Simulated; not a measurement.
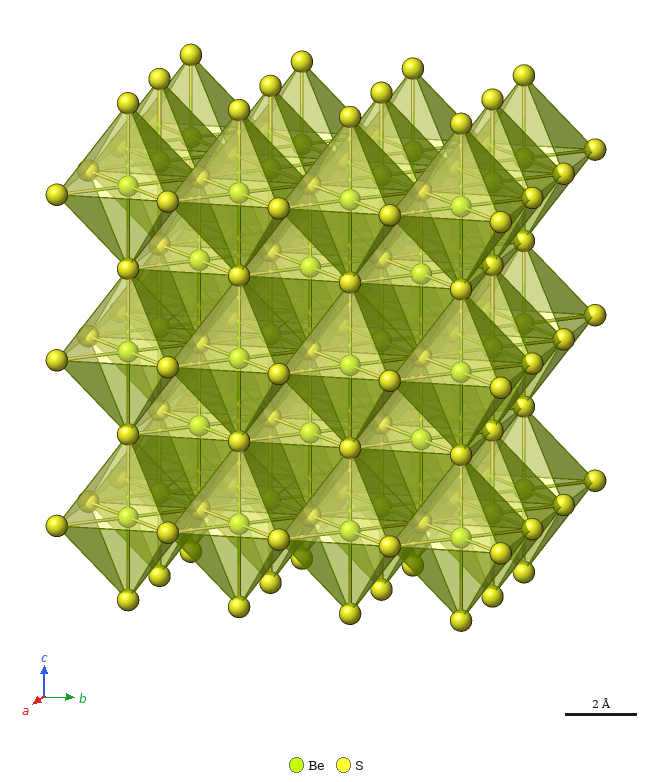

**Figure 1.** The input geometry (polyhedral view of the cell 2 times as large as that of the calculation, set on its symmetry axes, repeated 2 × 3 × 2, seen slightly off an axis; polyhedra are completed across the faces of the cell).

## Run report: BeS, band-structure calculation

BeS (I4/mmm, 2 atoms in the cell), computed with DFT, r2SCAN, plane waves, PAW, no spin polarisation.

The structure was built on a prototype by a generator. The geometry comes from this level: r2SCAN (a point of a series of strains). It belongs to a series of runs on one base structure; here: uniaxial_x strain +4.0%.

**What the program printed**
```
scf.n_extra_bands = 4 over 4 filled bands (N_el = 8.0): the run solves 8 bands
Engine: dft, aarch64-unknown-linux-gnu
Pseudopotentials: kind: paw
Pseudopotential: Be, paw, valence charge 2, recommended cutoff 500 eV (meta_gga), Be.paw
Pseudopotential: S, paw, valence charge 6, recommended cutoff 500 eV (meta_gga), S.paw
Functional definition: r2SCAN
  parameter k0 = 0.174
  parameter k1 = 0.065
  parameter a1 = 4.9479
  exchange = r2scan_x(k0 = k0, k1 = k1, a1 = a1)
  correlation = r2scan_c
Crystal: 2 atoms, lattice volume = 25.883 Å³
Basis set: ecut = 500 eV, 641 PW (Γ), exchange–correlation on 96×100×100 points (64 copies of the dense FFT grid, shifted against one another)
Bands: 8, of which v1, the nominal top of the filled ones, is band 4 counted from 1 (3 counted from 0)
Symmetry: 16 space group operations
Space group: I4/mmm (ITA 139), of the structure as read, at distance tolerance 3.0e-5 Å
k-points: 102 of 1000
Non-local potential: Be, projectors of the file, l = 0: 2, l = 1: 2, l = 2: 1
Non-local potential: S, projectors of the file, l = 0: 2, l = 1: 2, l = 2: 2
PAW form: soft (Blöchl's): semilocal exchange-correlation on the pseudo side does not see the compensation charge
PAW frozen core: Be, regenerated for the run's functional (the file was generated under x = pbe(κ = 0.804, μ = 0.2195149727645171), c = pbe(β = 0.06672455060314922))
PAW frozen core: S, regenerated for the run's functional (the file was generated under x = pbe(κ = 0.804, μ = 0.2195149727645171), c = pbe(β = 0.06672455060314922))
PAW one-centre angular grid: Be, 302 points (default); XC on 255 of its mesh's 2635 points in the sphere
PAW one-centre angular grid: S, 302 points (default); XC on 160 Gauss nodes
Initial density: superposition of atomic densities (neutral atoms: chi_scale 0, normalization atom), corrected by the library's trained network
Initial wavefunctions: pseudopotential atomic-orbital guess
Functional: x = r2scan, c = r2scan; τ floored in thin density (d = 2e-4 eV/Å³)
SCF iter   1: F=—  HF=-1000.252657 eV  |F-HF|=—  |Δ(HF+E_count)|=         —  Δρ=6.22e-3  dr2=1.02e-2  dr2_τ=1.68e-2  ethr=1.77e-3  ⟨swp⟩=5.0  Hψ=5848  notcnv=0  defer=199
preconditioner: auto → none  [insulator: Δε(μ)=1.049 eV  Ē_g=13.244 eV  n_scr=0 (ndim 8)  ℏωp=20.6 eV  f_vac=0.000  ε∞_Penn≈3.4]
SCF iter   2: F=—  HF=-1000.340343 eV  |F-HF|=—  |Δ(HF+E_count)|=   8.77e-2  Δρ=3.87e-3  dr2=3.69e-3  dr2_τ=2.76e-5  ethr=1.27e-4  ⟨swp⟩=2.0  Hψ=2247  notcnv=0  defer=201
SCF iter   3: F=—  HF=-1000.340860 eV  |F-HF|=—  |Δ(HF+E_count)|=   5.17e-4  Δρ=1.76e-3  dr2=1.18e-3  dr2_τ=3.03e-5  ethr=4.62e-5  ⟨swp⟩=2.0  Hψ=1413  notcnv=0  defer=204
SCF iter   4: F=—  HF=-1000.340858 eV  |F-HF|=—  |Δ(HF+E_count)|=   1.90e-6  Δρ=3.05e-4  dr2=2.60e-5  dr2_τ=1.13e-6  ethr=1.48e-5  ⟨swp⟩=2.5  Hψ=1366  notcnv=0  defer=204
SCF iter   5: F=—  HF=-1000.340868 eV  |F-HF|=—  |Δ(HF+E_count)|=   9.48e-6  Δρ=8.17e-5  dr2=2.09e-6  dr2_τ=2.28e-8  ethr=3.26e-7  ⟨swp⟩=2.3  Hψ=1233  notcnv=0  defer=5
SCF iter   6: F=-1000.340868 eV  HF=-1000.340868 eV  |F-HF|=2.99e-9  |Δ(HF+E_count)|=   4.44e-7  Δρ=1.62e-5  dr2=8.66e-8  dr2_τ=8.96e-10  ethr=1.25e-9  ⟨swp⟩=8.1  Hψ=6243  notcnv=0
SCF 1 converged in 6 iterations: F = -1000.340868 eV  dr2 = 8.66e-8
  greatest PAW one-centre occupation: 0.871 electrons in one spin orbital (limit 2), on the S atom at site 1 (counted from 0), in its partial waves of l = 0
NSCF: frozen V_eff on 7 k-points
SCF converged after 6 iterations
Free energy (F): -1000.340868 eV
Harris-Foulkes:  -1000.340868 eV  (|F-HF|=2.99e-9)
Internal energy: -1000.340868 eV  (E = F + TS)
E sigma→0 (E₀):  -1000.340868 eV
Fermi energy:    7.286693 eV
--- Per-component energies (eV) ---
  E_band       = 11.434014
  E_kinetic    = 126.131732
  E_local      = -83.340292  (includes V_loc(G=0)·N_el)
  E_nonlocal   = 31.581785
  E_hartree    = 27.302566
  E_xc         = -110.603514
  E_vxc        = -116.822878  (∫ρ·V_xc dr)
  E_paw        = -670.099860  (= ΣΔE_a)
  E_vpaw       = -6.058987  (= ΣTr[D̂ρ^β])
  E_aug_tail   = 0.000001  (compensation charges beyond the density's cutoff)
  E_vtau       = 5.335099  (kinetic-family band-sum trace: ∫τ·v_τ [+ j·A + Jᵃ·Aᵃ] dr)
  E_ewald      = -321.191492
  E_core_change = -0.121794  (= ΣΔE_core)
  E_smearing   = -0.000000  (= −TS)
  E_closure    = -0.000000  (closes the sum)
  Σ components = -1000.340868   (vs F -1000.340868, Δ=0.00e0)
--- Forces (eV/Å), atoms counted from 1 ---
  atom   1  Be     0.00000000     0.00000000     0.00000000
  atom   2  S      0.00000000     0.00000000     0.00000000
  max |Σ_I F_I| component: 2.86e-30 eV/Å
--- Stress (GPa, compression-positive) ---
       -5.486052       0.000000       0.000000
        0.000000      -2.926709       0.000000
        0.000000      -0.000000      -2.926709
  P = ⅓ Tr σ = -3.7798 GPa (-37.798 kbar)
--- Band table (eV; the first three rows and the last of 102) ---
  k-point 0: bands = ["-8.1481", "6.8477", "6.8477", "7.2867", "13.0180", "16.2867", "16.7739", "16.7739"]
  k-point 1: bands = ["-8.0002", "6.0426", "6.8303", "7.1121", "13.4493", "15.5971", "16.2392", "16.4303"]
  k-point 2: bands = ["-7.5731", "4.1971", "6.8028", "6.9244", "13.2884", "14.1079", "14.6591", "16.8847"]
  k-point 101: bands = ["-4.8029", "1.4359", "2.3443", "3.7018", "11.2543", "14.1800", "15.4287", "18.3580"]
```

**File rho_z.tsv**
```
# z_ang	rho[e/angstrom^3]
# format = dft-planar-average/11
# lattice	0.000000000	2.317297197	2.317297197
# lattice	2.409989085	0.000000000	2.317297197
# lattice	2.409989085	2.317297197	0.000000000
# sites	2
# site	4	0.000000000	0.000000000	0.000000000
# site	16	2.409989085	2.317297197	2.317297197
0.000000	1.499950e-1
0.133734	1.552038e-1
0.267467	1.706257e-1
0.401201	1.957383e-1
0.534934	2.297231e-1
0.668668	2.709602e-1
0.802401	3.161051e-1
0.936135	3.596863e-1
1.069868	3.952001e-1
1.203602	4.177516e-1
1.337335	4.267879e-1
1.471069	4.266705e-1
1.604803	4.241436e-1
1.738536	4.241436e-1
1.872270	4.266705e-1
2.006003	4.267879e-1
2.139737	4.177516e-1
2.273470	3.952001e-1
2.407204	3.596863e-1
2.540937	3.161051e-1
2.674671	2.709602e-1
2.808405	2.297231e-1
2.942138	1.957383e-1
3.075872	1.706257e-1
3.209605	1.552038e-1
```

**File v_z.tsv**
```
# z_ang	v_es[eV]	v_tot[eV]
# format = dft-planar-average/11
# xc	r2scan
# density_cutoff_ev	2000
# datasets	Be=:simpson_from_first_knot:soft:shift=0	S=:simpson_from_first_knot:soft:shift=0
# lattice	0.000000000	2.317297197	2.317297197
# lattice	2.409989085	0.000000000	2.317297197
# lattice	2.409989085	2.317297197	0.000000000
# sites	2
# site	4	0.000000000	0.000000000	0.000000000
# site	16	2.409989085	2.317297197	2.317297197
0.000000	2.405832e0	-6.559150e0
0.133734	2.588471e0	-6.508152e0
0.267467	3.078716e0	-6.330055e0
0.401201	3.725897e0	-6.033283e0
0.534934	4.333489e0	-5.802083e0
0.668668	4.623294e0	-5.972614e0
0.802401	4.355946e0	-6.745964e0
0.936135	3.536868e0	-8.049925e0
1.069868	2.513275e0	-9.475910e0
1.203602	1.673790e0	-1.060291e1
1.337335	1.134892e0	-1.139175e1
1.471069	8.482177e-1	-1.190574e1
1.604803	7.285528e-1	-1.214257e1
1.738536	7.285528e-1	-1.214257e1
1.872270	8.482177e-1	-1.190574e1
2.006003	1.134892e0	-1.139175e1
2.139737	1.673790e0	-1.060291e1
2.273470	2.513275e0	-9.475910e0
2.407204	3.536868e0	-8.049925e0
2.540937	4.355946e0	-6.745964e0
2.674671	4.623294e0	-5.972614e0
2.808405	4.333489e0	-5.802083e0
2.942138	3.725897e0	-6.033283e0
3.075872	3.078716e0	-6.330055e0
3.209605	2.588471e0	-6.508152e0
```

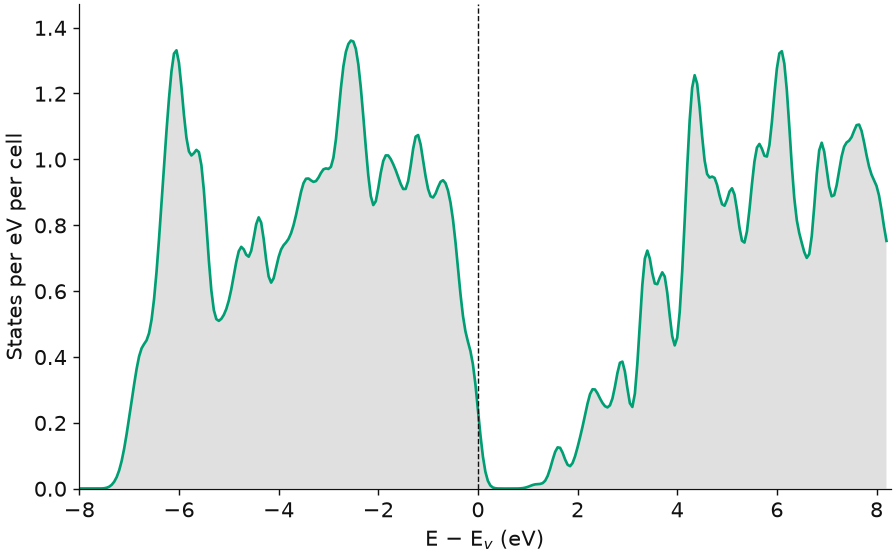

**Figure 2.** Density of states (the curve is built from the levels of the k mesh with Gaussians 0.3 eV wide, which also blur the band edges), with energies from the valence-band top. There is a gap of 1.17 eV on the k-point mesh. Small ripples come from the finite k-point mesh.

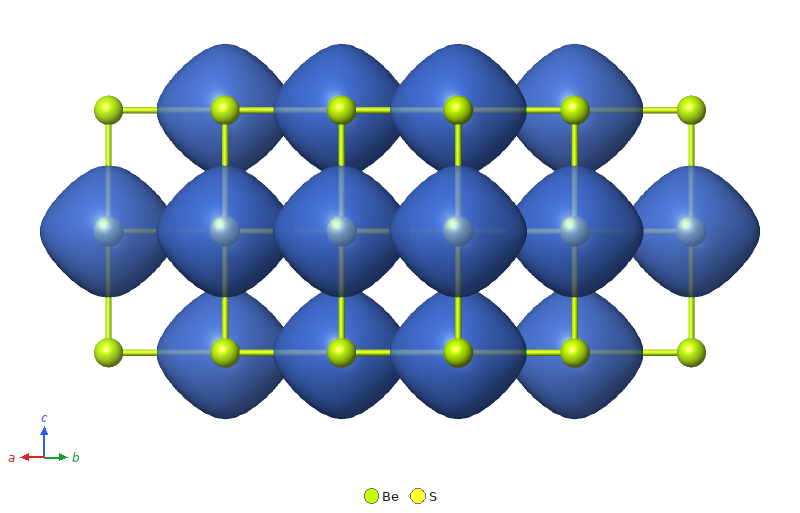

**Figure 3.** Isosurface of the valence pseudo-density at 0.3 e/Å³ (blue), seen along [110]. Sticks mark near contacts. The outline is the cell set on symmetry axes. At this value the density breaks into separate islands; it holds about 65 % of the electrons treated as valence. It is pinched off along the Be–S (2.32 Å) and Be–S (2.41 Å) contacts. On the grid the lowest density along these lines, outside the cores, is 0.25 e/Å³ (Be–S, 2.32 Å) and 0.2 e/Å³ (Be–S, 2.41 Å). The plotted fields are those of the smooth pseudo-waves, so they aren't physical inside the PAW spheres.

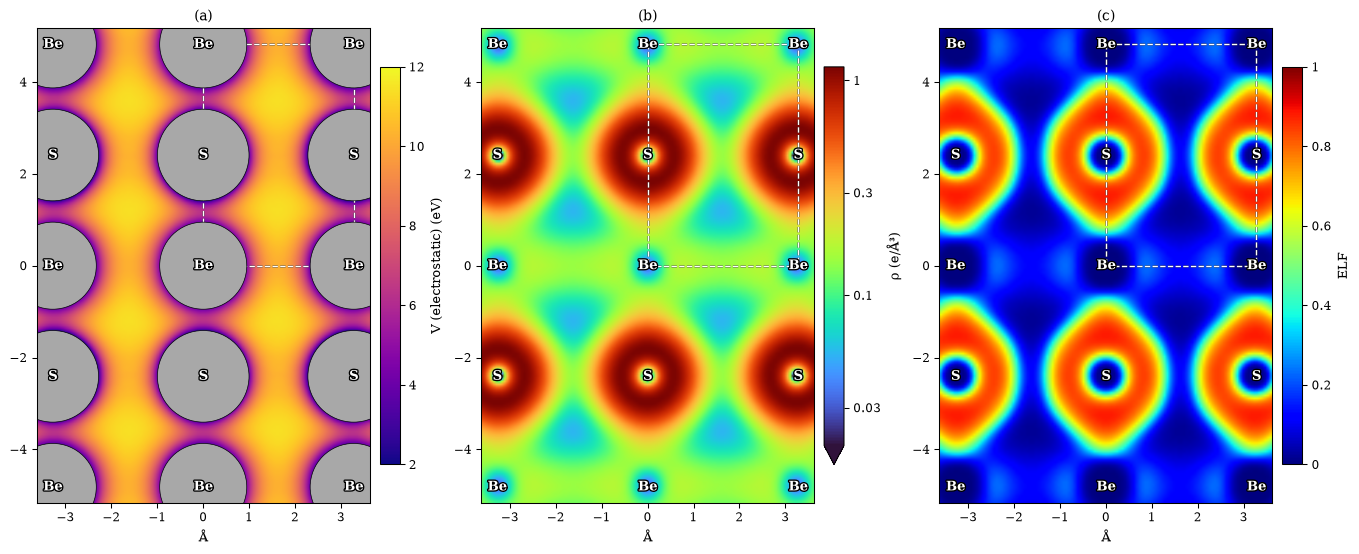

**Figure 4.** (a) electrostatic potential (local pseudopotential plus Hartree) felt by an electron; (b) valence electron density; (c) electron localisation function on the (100) plane of the conventional cell. Grey discs, where drawn, cover atomic cores. The section cuts through Be and S sites. Be–S (2.41 Å): the density is about 0.37 e/Å³ at the midpoint; the ELF is about 0.80 at the midpoint. Away from the nuclei the density in this plane falls to 0.05 e/Å³ at its lowest. Outside the cores the potential energy rises away from the atoms and is highest about 2.0 Å from the nearest atoms; outside the discs it spans about 8 eV, and its zero is arbitrary.

This output came from the following input.

**Input file**
```yaml
crystal:
  lattice:
    - [0.0, 2.3172971969, 2.3172971969]
    - [2.4099890848, 0.0, 2.3172971969]
    - [2.4099890848, 2.3172971969, 0.0]
  atoms:
    - { symbol: Be, position: [0.0, 0.0, 0.0] }
    - { symbol: S, position: [0.5, 0.5, 0.5] }
kpoints:
  mp_grid: { grid: [10, 10, 10] }
  band_path:
    path:
      - [0.0, 0.0, 0.0]
      - [0.5, 0.0, 0.5]
      - [0.625, 0.25, 0.625]
      - [0.375, 0.375, 0.75]
      - [0.5, 0.5, 0.5]
      - [0.5, 0.25, 0.75]
      - [0.143229, 0.007812, -0.135417]
    npoints: 1
hamiltonian:
  xc: r2scan
scf:
  occupations: { method: fixed }
  n_extra_bands: 4
output:
  forces: true
  stress: true
  eigenvalues: true
  write_density: true
  write_potential: true
  elf: true
  volumetric_format: npy
```

Launched with:
```bash
dft run input.yaml --threads 4 --pin off --max-ram 4608MiB --backend cpu --events-out ev --progress --plain --runs-dir out
```

**Key numbers**

```tsv
quantity	value
outcome	converged
space group (tolerance 0.01 Å)	I4/mmm (139)
electrons treated	8
free energy	−1000.3409 eV
Fermi energy	7.287 eV
gap on the k-point mesh	1.17 eV
pressure	−3.78 GPa
largest force (length of the vector)	under 0.001 eV/Å
hardware	4 threads of Arm Neoverse N1, 24 GiB of memory available, shared host
wall time	2.1 s (CPU time 7.4 s)
peak memory	0.36 GiB
```
